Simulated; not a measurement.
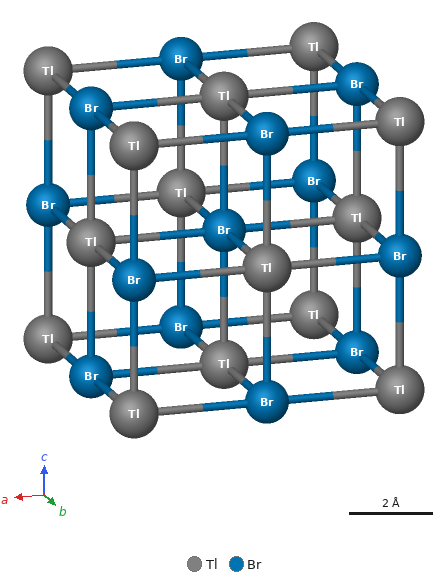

Phonons of crystalline TlBr (a generated structure) at a fixed volume, space group Fm-3m (No. 225), at the zone centre. The picture is a ball-and-stick view of the conventional cell (4 times the calculation's cell), seen from a free direction. Lengths and directions refer to the drawn axes.

Computed with DFT PBE, scalar-relativistic, plane waves, PAW. (plane-wave cutoff 420 eV; k-point mesh 8 × 8 × 8; occupations fixed; no spin polarisation)

Frequencies are those without the non-analytic (LO–TO) term.

**Give the spectrum at this point.**

The calculation's cell holds 2 atoms, so there are 3 optical modes, in 1 level. The optical modes span T₁u. No level is unstable.

| level | symmetry | frequency (cm⁻¹) | activity |
| --- | --- | --- | --- |
| 1 | T₁u | 45 | infrared-active |

The modes drawn as arrows (one member of each degenerate set):

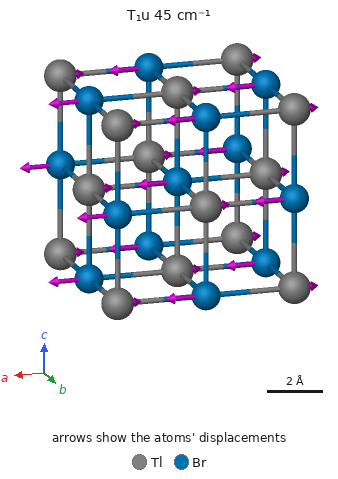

Cost: the PBE phonon run behind this took 2 min (wall time) on one thread of Arm Neoverse N1, with a peak memory of 0.6 GiB. Command: `dft run input.yaml --threads 1 --pin off --max-ram 1228MiB --backend cpu --events-out ev --progress --plain --runs-dir out`. The host was shared with other jobs. The program was a development build.
